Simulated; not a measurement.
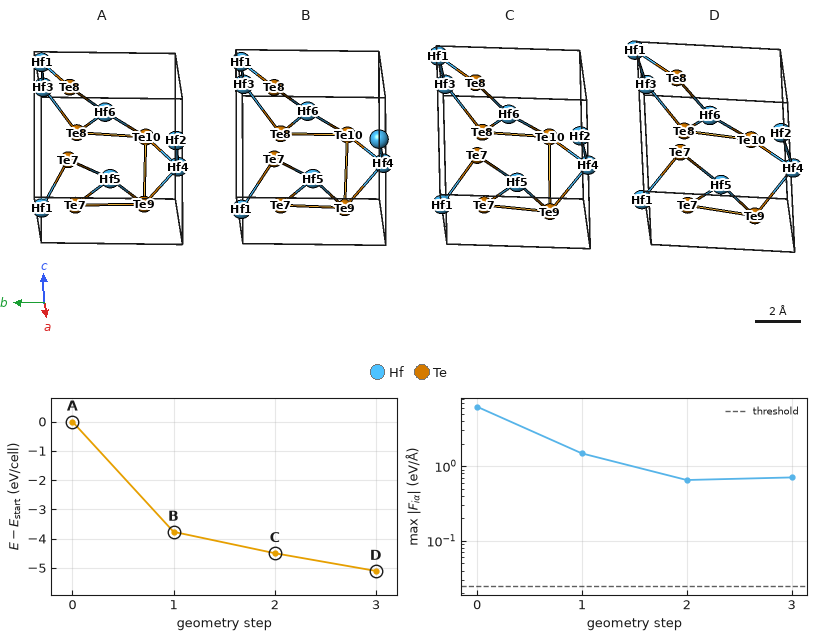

Frames of a relaxation of crystalline Hf₃Te₂ (a generated structure, set up in P1) (coarse preliminary run), marked on the history of the run. The picture is a ball-and-stick view of the cell of the calculation, seen from a free direction.

Theory: DFT PBE, scalar-relativistic, plane waves, PAW. (plane-wave cutoff 420 eV; k-point mesh 4 × 4 × 4; occupations gaussian; smearing width 0.2 eV; no spin polarisation; cell and atoms relaxed; force threshold 0.025 eV/Å; at most 60 steps)

What happens along the run?

Answer. The run was cut off at its time limit before it had confirmed the relaxation, so the last structure need not be the relaxed one. After 3 geometry steps the energy has fallen by 5.103 eV per cell of the calculation. The largest force component goes from 6.2 to 0.71 eV/Å. The pressure goes from 14.11 to 0.25 GPa. Hf1 moves most relative to the cell: 0.52 Å along [1 2 1]. By element the largest moves are Hf 0.52 Å, Te 0.32 Å. The volume changes by +2.8 %, with a 5.593 → 5.683 Å (+1.6 %), b 6.384 → 6.500 Å (+1.8 %), c 7.054 → 7.104 Å (+0.7 %), α 89.0° → 84.0°, β 90.5° → 97.5°, γ 92.9° → 93.3°. Near-neighbour distances that change, for instance: Hf4–Te9 2.374 → 2.885 Å, Hf4–Hf6 3.914 → 3.429 Å, Hf1–Te8 2.498 → 2.920 Å, Hf2–Te7 2.598 → 2.960 Å. Bond angles that change, for instance: Hf3–Hf1–Te9 118.7° → 141.9°, Hf3–Hf1–Te8 119.7° → 98.9°, Hf4–Hf2–Te7 119.2° → 98.6°. The space group stays P1 (No. 1). Cost: 6.1 min on 1 thread of Intel(R) Xeon(R) 6975P-C (Granite Rapids), on a shared host, peak memory 1.1 GiB. From step 0 to 1: Hf atoms move most (0.20 Å), volume +4.1 %, energy −3.766 eV per cell of the calculation. From step 1 to 2: Hf1 moves most (0.21 Å), volume −0.4 %, energy −0.731 eV per cell of the calculation. From step 2 to 3: Hf1 moves most (0.21 Å), volume −0.9 %, energy −0.606 eV per cell of the calculation.

```tsv
step	E − E(0), meV/atom	largest force component, eV/Å	pressure, GPa	volume, Å³/atom
0	0.00	6.2253	14.11	25.149
1	-376.56	1.4786	1.01	26.188
2	-449.66	0.6513	0.51	26.072
3	-510.30	0.7051	0.25	25.850
```
